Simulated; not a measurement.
Na₃Sb

Input

```
crystal:
  lattice:
    - [0.0, 3.7308465555, 3.7308465555]
    - [3.7308465555, 0.0, 3.7308465555]
    - [3.7308465555, 3.7308465555, 0.0]
  atoms:
    - { symbol: Na, position: [0.25, 0.25, 0.25] }
    - { symbol: Na, position: [0.75, 0.75, 0.75] }
    - { symbol: Na, position: [0.5, 0.5, 0.5] }
    - { symbol: Sb, position: [0.0, 0.0, 0.0] }
kpoints:
  mp_grid: { grid: [6, 6, 6] }
  band_path:
    path:
      - [0.0, 0.0, 0.0]
      - [0.5, 0.0, 0.5]
      - [0.625, 0.25, 0.625]
      - [0.375, 0.375, 0.75]
      - [0.5, 0.5, 0.5]
      - [0.5, 0.25, 0.75]
    npoints: 1
hamiltonian:
  xc: lda
scf:
  occupations: { method: fixed }
  n_extra_bands: 5
output:
  forces: true
  stress: true
  eigenvalues: true
  write_density: true
  write_potential: true
  elf: true
  volumetric_format: npy
```

Run with:

```sh
dft run input.yaml --threads 2 --pin off --max-ram 2211MiB --backend cpu --events-out ev --progress --plain --runs-dir out
```

Below, planes, directions and counts refer to the conventional cell (a = 7.46 Å, b = 7.46 Å, c = 7.46 Å, α = 90.00°, β = 90.00°, γ = 90.00°).

Space group Fm-3m; started from the cubic alkali pnictide (D0_3 / full Heusler) prototype, which need not be the ambient phase.

Computed with DFT, LDA, plane waves, PAW.

In a PAW calculation such maps are meaningful between the atoms, not at the nuclei.

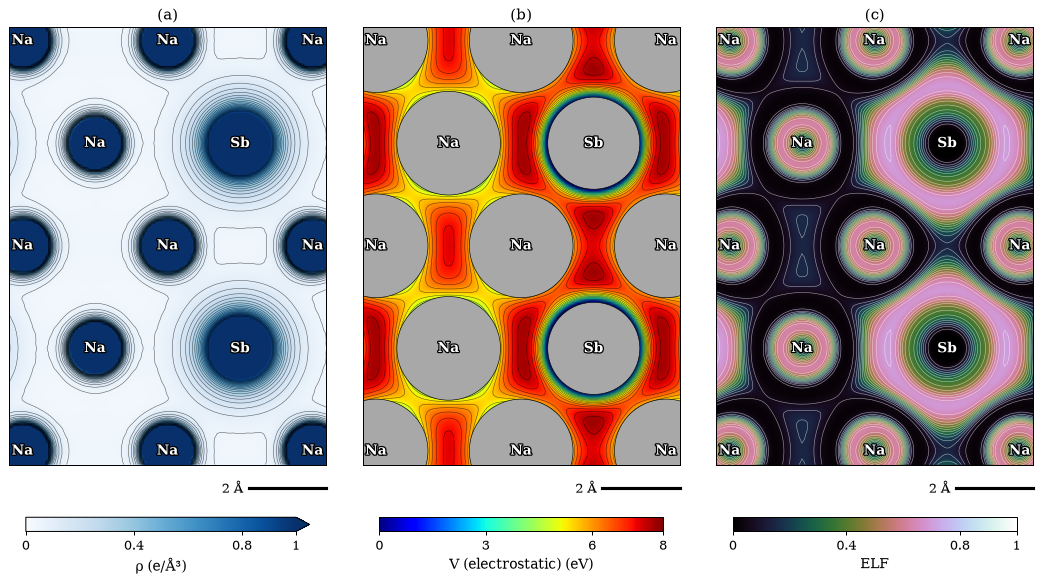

Figure 1. (a) valence pseudo-density; (b) electrostatic potential energy of an electron; (c) electron localisation function on the (101) plane of the conventional cell. Grey discs cover the atomic cores in the potential map.

Describe what can be read from this map.

Atoms in the plane: Na and Sb. Na–Sb (3.23 Å): ρ at the midpoint is about 0.13 e/Å³, with its minimum of 0.08 e/Å³ about 1.2 Å from Na; the ELF peaks at about 0.70 in the valence shell of Sb, 1.5 Å from its nucleus, and is about 0.65 at the midpoint. Na–Sb (3.73 Å): the density is about 0.08 e/Å³ at the midpoint, with its minimum of 0.05 e/Å³ about 1.4 Å from Na; the ELF peaks at about 0.70 in the valence shell of Sb, 1.5 Å from its nucleus, and is about 0.65 at the midpoint. Between the atoms the lowest density in this plane is 0.03 e/Å³. The features right at Na lie inside the PAW spheres, where the map follows smoothed inner orbitals and isn't to be read closely. Outside the cores the potential energy rises away from the atoms and is highest about 1.9 Å from the nearest atoms; its zero is arbitrary.

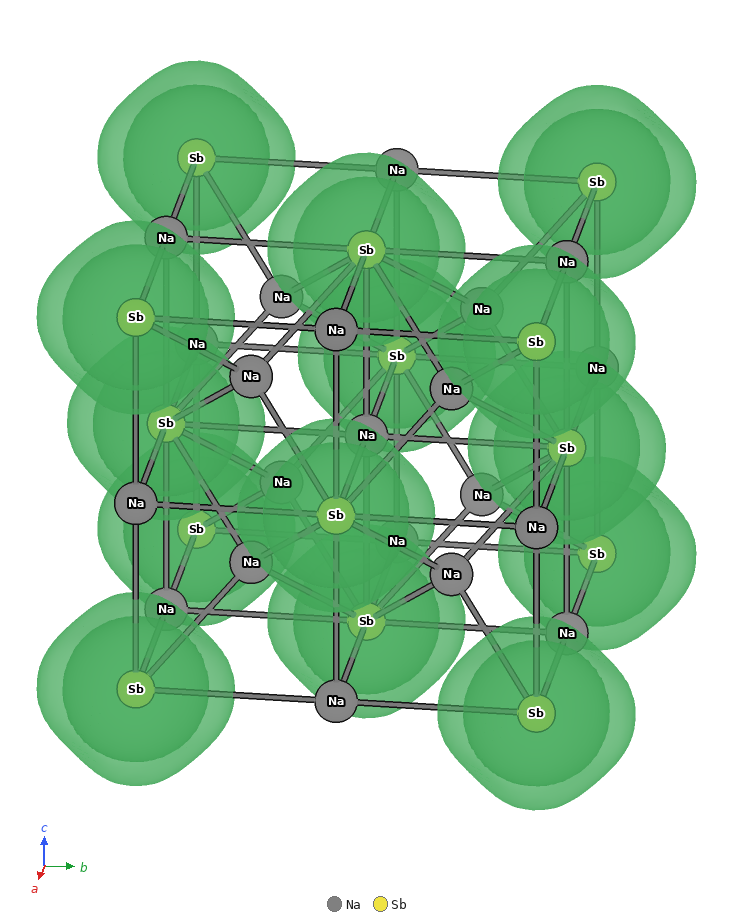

Figure 2. Isosurface of the ELF at 0.65 (green), seen at an oblique angle. Core shells and regions of very low density are left out. Sticks mark near contacts.

Identify the bonds, lone pairs and shells in this picture.

At this value the surface marks out four regions wrapped around Sb (the valence shell of each), counted in one cell of 16 atoms. Any copies at cell faces, edges or corners count once.

Does the calculation make it a metal, or give it a gap?

It is gapped, with a Kohn–Sham gap of 0.35 eV at the computed k-points, an upper bound to the gap of this method.

Timing: the LDA single point behind this (4 atoms in its input) took 2 s of wall time on 2 threads of Arm Neoverse V1, with a peak memory of 0.34 GiB. The host was shared, so the time is rough. The program was a development build.
